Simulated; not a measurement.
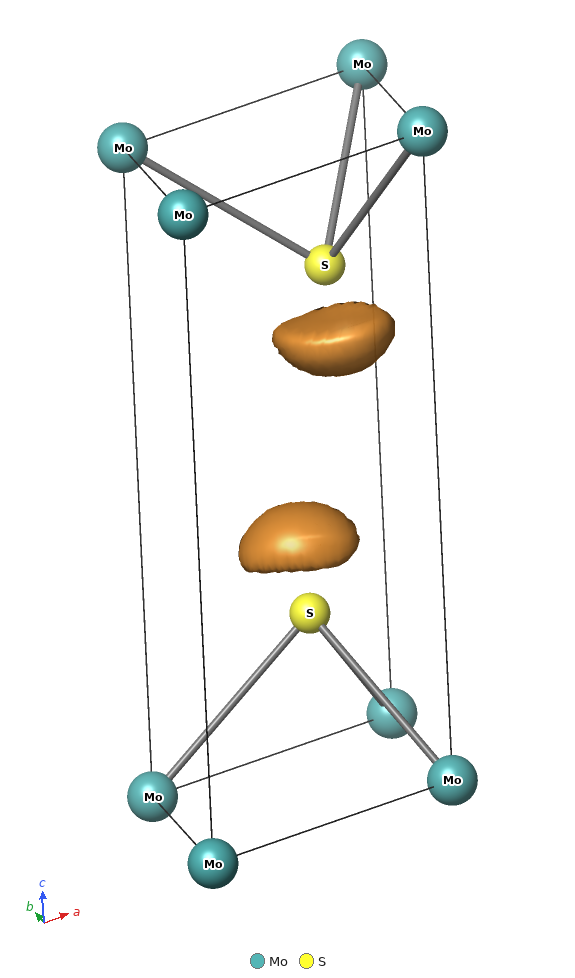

The picture shows: MoS2. Isosurface of the ELF at 0.9 (orange), seen slightly off an axis. Core shells and regions of very low density are left out. Sticks mark near contacts.

Space group P1; started from the 3R (MoS2) bulk prototype, which need not be the ambient phase; changed on purpose from its base cell (shear xy strain +1.5%); computed pressure about 2 GPa in this cell; computed without spin polarisation.

Theory: DFT, PBE, plane waves, PAW.

In a PAW calculation such maps are meaningful between the atoms, not at the nuclei.

```
CELL_PARAMETERS angstrom
-1.56697 2.73788 0.00000
-3.17518 -0.02381 0.00000
-1.58072 0.90469 6.19394
ATOMIC_POSITIONS crystal
Mo 0.00005 0.00092 0.99995
S 0.58298 0.58247 0.25100
S 0.75030 0.74994 0.74905
```

Where are the electrons localised?

The ELF exceeds this value in two lobes on S, pointing away from the bonds (lone pairs), counted in one cell of 3 atoms. Regions shared between cells count once. Along the contacts the grid gives the following. Mo–S (2.40 Å): the ELF peaks at about 0.85 in the valence shell of S, 0.8 Å from its nucleus, and is about 0.45 at the midpoint.

Does the calculation give a band gap?

It is gapped, with a Kohn–Sham gap of 0.93 eV at the computed k-points (the band edges may lie off the mesh, which would make the gap smaller).

Time and hardware: the PBE single point behind this (3 atoms in its input) needed 35 s (wall time) on 2 threads of Arm Neoverse V1. Command: `dft run input.yaml --threads 2 --pin off --max-ram 2211MiB --backend cpu --events-out ev --progress --plain --runs-dir out`. The host was shared, and the program was a development build.
